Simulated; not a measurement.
**Run report: TlI, band-structure calculation**

- system: TlI (2 atoms in the cell)
- method: DFT, r2SCAN, plane waves, PAW, no spin polarisation

The structure was built on a prototype by a generator. The geometry comes from this level: r2SCAN (a point of a series of strains). It belongs to a series of runs on one base structure; here: shear_111 strain +5.5%.

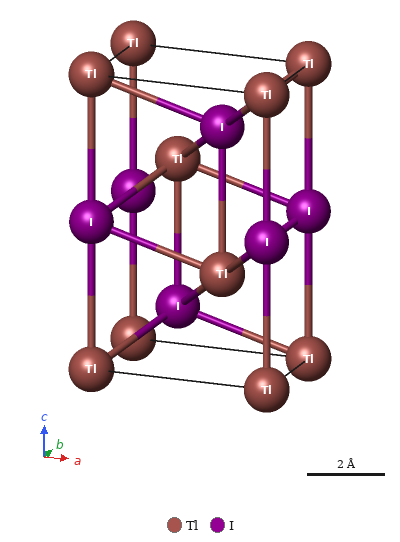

Figure 1. The input geometry (ball-and-stick view of the cell 3 times as large as that of the calculation, set on its symmetry axes, seen slightly off an axis).

## Input
```yaml
crystal:
  lattice:
    - [4.3222328371, 0.0780921879, 0.0780921879]
    - [0.0780921879, 4.3222328371, 0.0780921879]
    - [0.0780921879, 0.0780921879, 4.3222328371]
  atoms:
    - { symbol: Tl, position: [0.0, 0.0, 0.0] }
    - { symbol: I, position: [0.5, 0.5, 0.5] }
kpoints:
  mp_grid: { grid: [6, 6, 6] }
  band_path:
    path:
      - [0.0, 0.0, 0.0]
      - [0.0, 0.5, 0.0]
      - [0.5, 0.5, 0.0]
      - [0.5, 0.5, 0.5]
      - [0.145833, 0.145833, -0.21875]
    npoints: 1
hamiltonian:
  xc: r2scan
scf:
  occupations: { method: fixed }
  n_extra_bands: 4
output:
  forces: true
  stress: true
  eigenvalues: true
  write_density: true
  write_potential: true
  elf: true
  volumetric_format: npy
```

Run on 4 threads of an x86-64 CPU, shared host.

Command:
```bash
dft run input.yaml --threads 4 --pin off --max-ram 3686MiB --backend cpu --events-out ev --progress --plain --runs-dir out
```

## Log
```
scf.n_extra_bands = 4 over 15 filled bands (N_el = 30.0): the run solves 19 bands
Engine: dft, x86_64-unknown-linux-gnu
Pseudopotentials: kind: paw
Pseudopotential: Tl, paw, valence charge 13, recommended cutoff 500 eV (meta_gga), Tl.paw
Pseudopotential: I, paw, valence charge 17, recommended cutoff 500 eV (meta_gga), I.paw
Functional definition: r2SCAN
  parameter k0 = 0.174
  parameter k1 = 0.065
  parameter a1 = 4.9479
  exchange = r2scan_x(k0 = k0, k1 = k1, a1 = a1)
  correlation = r2scan_c
Crystal: 2 atoms, lattice volume = 80.669 Å³
Basis set: ecut = 500 eV, 2037 PW (Γ), exchange–correlation on 128×128×128 points (64 copies of the dense FFT grid, shifted against one another)
Bands: 19, of which v1, the nominal top of the filled ones, is band 15 counted from 1 (14 counted from 0)
Symmetry: 12 space group operations
Space group: R-3m (ITA 166), of the structure as read, at distance tolerance 4.3e-5 Å
k-points: 32 of 216
Non-local potential: Tl, projectors of the file, l = 0: 2, l = 1: 2, l = 2: 2, l = 3: 1
Non-local potential: I, projectors of the file, l = 0: 2, l = 1: 2, l = 2: 2, l = 3: 2
PAW form: soft (Blöchl's): semilocal exchange-correlation on the pseudo side does not see the compensation charge
PAW frozen core: Tl, regenerated for the run's functional (the file was generated under x = pbe(κ = 0.804, μ = 0.2195149727645171), c = pbe(β = 0.06672455060314922))
PAW frozen core: I, regenerated for the run's functional (the file was generated under x = pbe(κ = 0.804, μ = 0.2195149727645171), c = pbe(β = 0.06672455060314922))
PAW one-centre angular grid: Tl, 590 points (default); XC on 160 Gauss nodes
PAW one-centre angular grid: I, 590 points (default); XC on 160 Gauss nodes
Initial density: superposition of atomic densities (neutral atoms: chi_scale 0, normalization atom), corrected by the library's trained network
Initial wavefunctions: pseudopotential atomic-orbital guess
Functional: x = r2scan, c = r2scan; τ floored in thin density (d = 2e-4 eV/Å³)
SCF iter   1: F=—  HF=-18988.072829 eV  |F-HF|=—  |Δ(HF+E_count)|=         —  Δρ=5.46e-3  dr2=2.09e-2  dr2_τ=2.84e-3  ethr=1.77e-3  ⟨swp⟩=5.1  Hψ=2665  notcnv=0  defer=58
preconditioner: auto → Resta (q_TF=auto, 2.314 Å⁻¹)  ε∞=3.1  [insulator: Δε(μ)=2.104 eV  Ē_g=12.827 eV  n_scr=18 (ndim 8)  ℏωp=18.5 eV  f_vac=0.000  ε∞_Penn≈3.1]
SCF iter   2: F=—  HF=-18988.064627 eV  |F-HF|=—  |Δ(HF+E_count)|=   8.20e-3  Δρ=1.87e-3  dr2=2.80e-3  dr2_τ=3.70e-4  ethr=6.96e-5  ⟨swp⟩=2.5  Hψ=1238  notcnv=0  defer=61
SCF iter   3: F=—  HF=-18988.064153 eV  |F-HF|=—  |Δ(HF+E_count)|=   4.74e-4  Δρ=4.25e-4  dr2=2.24e-4  dr2_τ=5.70e-6  ethr=9.33e-6  ⟨swp⟩=2.0  Hψ=964  notcnv=0  defer=61
SCF iter   4: F=—  HF=-18988.064246 eV  |F-HF|=—  |Δ(HF+E_count)|=   9.33e-5  Δρ=1.12e-4  dr2=1.15e-5  dr2_τ=2.78e-7  ethr=7.48e-7  ⟨swp⟩=2.0  Hψ=995  notcnv=0  defer=61
SCF iter   5: F=—  HF=-18988.064246 eV  |F-HF|=—  |Δ(HF+E_count)|=   9.75e-8  Δρ=3.29e-5  dr2=8.47e-7  dr2_τ=2.38e-8  ethr=3.85e-8  ⟨swp⟩=2.0  Hψ=1088  notcnv=0  defer=59
SCF iter   6: F=-18988.064247 eV  HF=-18988.064247 eV  |F-HF|=4.37e-8  |Δ(HF+E_count)|=   8.15e-7  Δρ=6.78e-6  dr2=3.72e-8  dr2_τ=1.24e-9  ethr=3.33e-10  ⟨swp⟩=12.6  Hψ=5077  notcnv=0
SCF 1 converged in 6 iterations: F = -18988.064247 eV  dr2 = 3.72e-8
  greatest PAW one-centre occupation: 0.999 electrons in one spin orbital (limit 2), on the I atom at site 1 (counted from 0), in its partial waves of l = 2
```

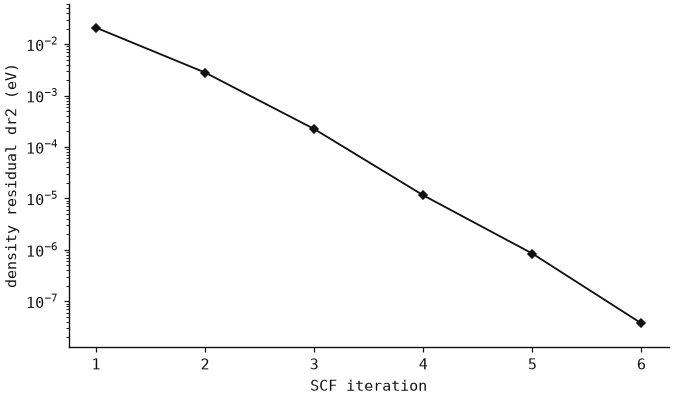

Figure 2. Convergence of the self-consistent field: density residual dr2 against the SCF iteration. The residual falls at every step.

```
NSCF: frozen V_eff on 5 k-points
SCF converged after 6 iterations
Free energy (F): -18988.064247 eV
Harris-Foulkes:  -18988.064247 eV  (|F-HF|=4.37e-8)
Internal energy: -18988.064247 eV  (E = F + TS)
E sigma→0 (E₀):  -18988.064247 eV
Fermi energy:    4.876832 eV
--- Per-component energies (eV) ---
  E_band       = -441.450761
  E_kinetic    = 519.823165
  E_local      = -3018.019678  (includes V_loc(G=0)·N_el)
  E_nonlocal   = 227.476771
  E_hartree    = 1404.218135
  E_xc         = -339.613748
  E_vxc        = -296.200096  (∫ρ·V_xc dr)
  E_paw        = -15028.069127  (= ΣΔE_a)
  E_vpaw       = -703.300702  (= ΣTr[D̂ρ^β])
  E_aug_tail   = -0.000011  (compensation charges beyond the density's cutoff)
  E_vtau       = 20.337922  (kinetic-family band-sum trace: ∫τ·v_τ [+ j·A + Jᵃ·Aᵃ] dr)
  E_ewald      = -2754.992568
  E_core_change = 1.112814  (= ΣΔE_core)
  E_smearing   = -0.000000  (= −TS)
  E_closure    = -0.000000  (closes the sum)
  Σ components = -18988.064247   (vs F -18988.064247, Δ=0.00e0)
--- Forces (eV/Å), atoms counted from 1 ---
  atom   1  Tl     0.00000000     0.00000000     0.00000000
  atom   2  I      0.00000000    -0.00000000     0.00000000
  max |Σ_I F_I| component: 1.33e-29 eV/Å
--- Stress (GPa, compression-positive) ---
       -0.861389      -0.089369      -0.089369
       -0.089369      -0.861389      -0.089369
       -0.089369      -0.089369      -0.861389
  P = ⅓ Tr σ = -0.8614 GPa (-8.614 kbar)
--- Band table (eV; the first three rows and the last of 32) ---
  k-point 0: bands = ["-39.4709", "-39.4709", "-39.4640", "-39.4640", "-39.4621", "-6.8614", "-5.7867", "-5.7867", "-5.7050", "-5.6970", "-5.6970", "0.4823", "3.9965", "3.9965", "4.2222", "11.2219", "11.3079", "11.3079", "11.5872"]
  k-point 1: bands = ["-39.4709", "-39.4709", "-39.4640", "-39.4639", "-39.4622", "-6.7946", "-5.7858", "-5.7707", "-5.7102", "-5.7041", "-5.6978", "0.2613", "4.0998", "4.1149", "4.2725", "9.8567", "11.0637", "11.1037", "11.4920"]
  k-point 2: bands = ["-39.4709", "-39.4708", "-39.4640", "-39.4637", "-39.4622", "-6.6516", "-5.7843", "-5.7392", "-5.7228", "-5.7181", "-5.6975", "-0.1900", "4.3791", "4.3893", "4.5139", "8.1260", "10.2591", "10.4174", "11.9521"]
  k-point 31: bands = ["-39.4709", "-39.4709", "-39.4634", "-39.4634", "-39.4623", "-6.2126", "-5.7635", "-5.7564", "-5.7564", "-5.6793", "-5.6793", "1.3371", "3.3354", "3.3604", "3.3604", "6.9709", "7.1599", "7.1599", "17.4920"]
```

## File bands.tsv
```
# k_distance	band_0	band_1	band_2	band_3	band_4	band_5	band_6	band_7	band_8	band_9	band_10	band_11	band_12	band_13	band_14	band_15	band_16	band_17	band_18
# fermi_ev = 4.876832
# lock_threshold_ev = 1e-6
# [0, 0, 0] at k_distance = 0.000000
# [0, 0.5, 0] at k_distance = 0.727540
# [0.5, 0.5, 0] at k_distance = 1.455081
# [0.5, 0.5, 0.5] at k_distance = 2.182621
# [0.145833, 0.145833, -0.21875] at k_distance = 3.419741
# levels_relative_to = fermi_ev
# free_energy_ev = -18988.064247
# largest_residual_norms_ev = 6.430e-4 6.411e-4 5.442e-4 6.394e-4 6.017e-4 7.880e-4 8.382e-4 9.545e-4 1.135e-3 1.168e-3 1.138e-3 1.310e-3 1.398e-3 1.555e-3 1.152e-3 1.681e-3 1.520e-3 1.551e-3 2.290e-3
0.000000	-44.347714	-44.347714	-44.340809	-44.340809	-44.338971	-11.738230	-10.663522	-10.663522	-10.581814	-10.573824	-10.573824	-4.394516	-0.880348	-0.880348	-0.654599	6.345067	6.431110	6.431110	6.710344
0.727540	-44.347782	-44.347624	-44.340831	-44.340431	-44.339034	-11.451358	-10.660384	-10.606228	-10.601832	-10.600690	-10.573876	-5.294051	-0.347707	-0.333695	-0.078179	2.413601	4.981942	5.214844	7.463301
1.455081	-44.347773	-44.347623	-44.340654	-44.340247	-44.339099	-11.431737	-10.629001	-10.600783	-10.593120	-10.557224	-10.410661	-4.101276	-2.428149	-2.388647	-0.177814	4.848948	5.090881	6.311349	7.408638
2.182621	-44.347689	-44.347689	-44.340269	-44.340269	-44.339158	-11.089430	-10.640300	-10.633233	-10.633233	-10.556182	-10.556182	-3.539767	-1.541443	-1.516393	-1.516393	2.094039	2.283021	2.283021	12.615147
3.419741	-44.347722	-44.347685	-44.340709	-44.340627	-44.339021	-11.550916	-10.643180	-10.629952	-10.594731	-10.588612	-10.564357	-4.790329	-1.190832	-1.047239	0.014307	4.384655	5.206449	5.291580	8.010264
```

## File v_z.tsv
```
# z_ang	v_es[eV]	v_tot[eV]
# format = dft-planar-average/11
# xc	r2scan
# density_cutoff_ev	2000
# datasets	Tl=:simpson_from_first_knot:soft:shift=0	I=:simpson_from_first_knot:soft:shift=0
# lattice	4.322232837	0.078092188	0.078092188
# lattice	0.078092188	4.322232837	0.078092188
# lattice	0.078092188	0.078092188	4.322232837
# sites	2
# site	81	0.000000000	0.000000000	0.000000000
# site	53	2.239208606	2.239208606	2.239208606
0.000000	1.220832e0	-8.433191e0
0.135114	1.352581e0	-8.366519e0
0.270228	1.764540e0	-7.625257e0
0.405342	2.489821e0	-6.483414e0
0.540455	3.530810e0	-5.175672e0
0.675569	4.802593e0	-3.643878e0
0.810683	6.062502e0	-2.202356e0
0.945797	6.954306e0	-1.164502e0
1.080911	7.228007e0	-9.016235e-1
1.216025	6.954350e0	-1.284343e0
1.351139	6.417152e0	-2.026366e0
1.486252	5.921753e0	-2.760779e0
1.621366	5.668143e0	-3.367135e0
1.756480	5.693210e0	-3.621305e0
1.891594	5.910413e0	-3.617564e0
2.026708	6.153785e0	-3.498289e0
2.161822	6.258748e0	-3.383007e0
2.296936	6.153785e0	-3.498289e0
2.432049	5.910413e0	-3.617564e0
2.567163	5.693210e0	-3.621305e0
2.702277	5.668143e0	-3.367135e0
2.837391	5.921753e0	-2.760779e0
2.972505	6.417152e0	-2.026366e0
3.107619	6.954350e0	-1.284343e0
3.242733	7.228007e0	-9.016235e-1
3.377847	6.954306e0	-1.164502e0
3.512960	6.062502e0	-2.202356e0
3.648074	4.802593e0	-3.643878e0
3.783188	3.530810e0	-5.175672e0
3.918302	2.489821e0	-6.483414e0
4.053416	1.764540e0	-7.625257e0
4.188530	1.352581e0	-8.366519e0
```

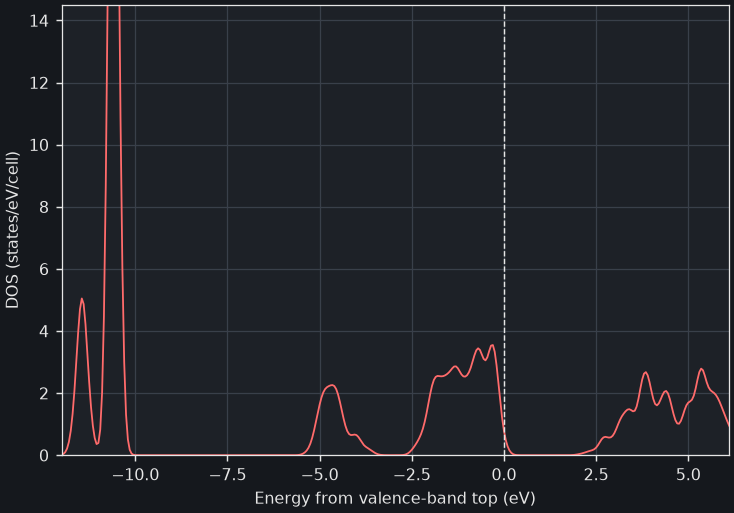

Figure 3. Density of states (the curve is built from the levels of the k mesh with Gaussians 0.3 eV wide, which also blur the band edges), with energies from the valence-band top. There is a gap of 2.09 eV on the k-point mesh. Small ripples come from the finite k-point mesh.

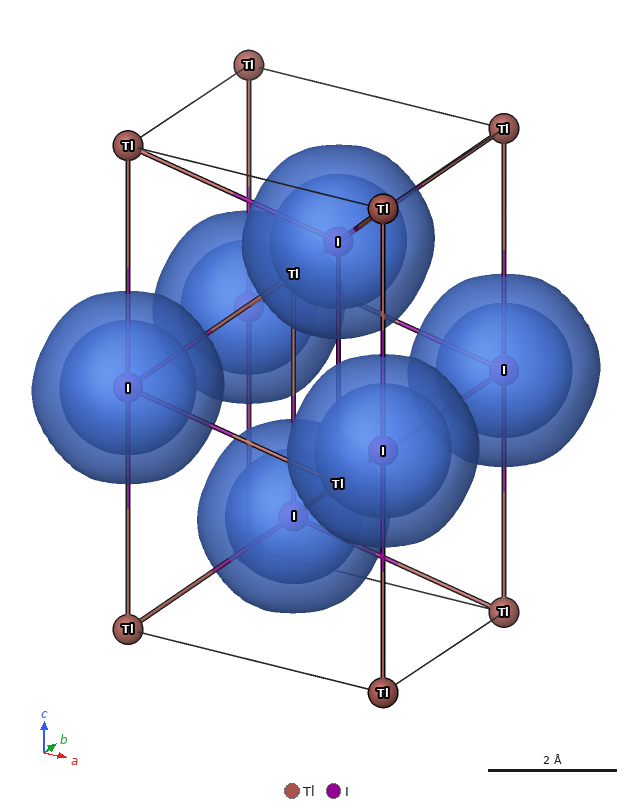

Figure 4. Isosurface of the electron localisation function at 0.7 (blue), seen slightly off an axis. Core shells and regions of very low density are left out. Sticks mark near contacts. The outline is the cell set on symmetry axes. Values along some short contacts: The fields are those of the smooth PAW valence density.

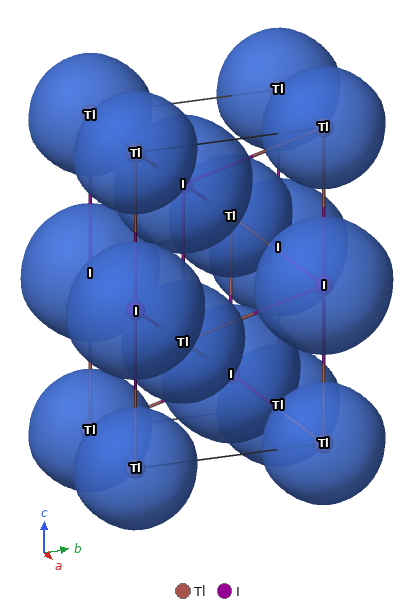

Figure 5. Isosurface of the valence electron density at 0.1 e/Å³ (blue), seen slightly off an axis. Sticks mark near contacts. The outline is the cell set on symmetry axes. At this value the density breaks into separate islands; it holds about 90 % of the electrons treated as valence (semicore included). It is pinched off along the Tl–I (3.70 Å) and Tl–I (3.88 Å) contacts. On the grid the lowest density along these lines, outside the cores, is 0.08 e/Å³ (Tl–I, 3.70 Å) and 0.06 e/Å³ (Tl–I, 3.88 Å).

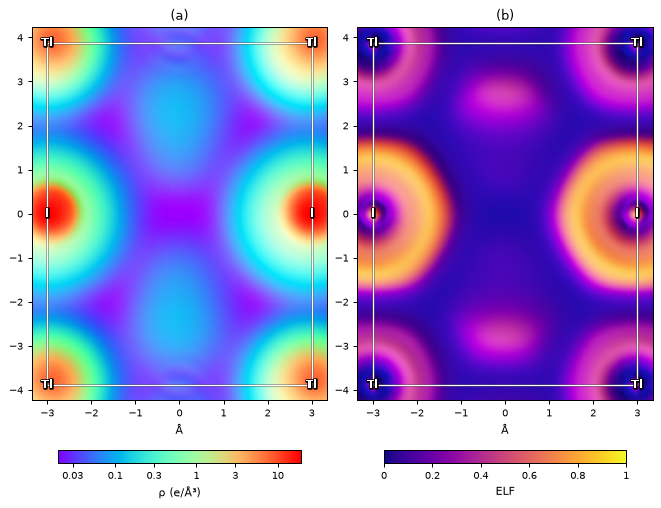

Figure 6. (a) valence electron density; (b) ELF on the (100) plane of the conventional cell. Atoms in the plane: Tl and I. Away from the nuclei the density in this plane falls to 0.02 e/Å³ at its lowest.

## Results in brief

```json
{"quantity": "outcome", "value": "converged"}
{"quantity": "space group (tolerance 0.01 Å)", "value": "R-3m (166)"}
{"quantity": "electrons treated", "value": "30"}
{"quantity": "free energy", "value": "−18988.0642 eV"}
{"quantity": "Fermi energy", "value": "4.877 eV"}
{"quantity": "gap on the k-point mesh", "value": "2.09 eV"}
{"quantity": "pressure", "value": "−0.86 GPa"}
{"quantity": "largest force (length of the vector)", "value": "under 0.001 eV/Å"}
{"quantity": "wall time", "value": "4.7 s (CPU time 15 s)"}
{"quantity": "peak memory", "value": "0.55 GiB"}
```

Spin–orbit coupling is left out, which matters for Tl.
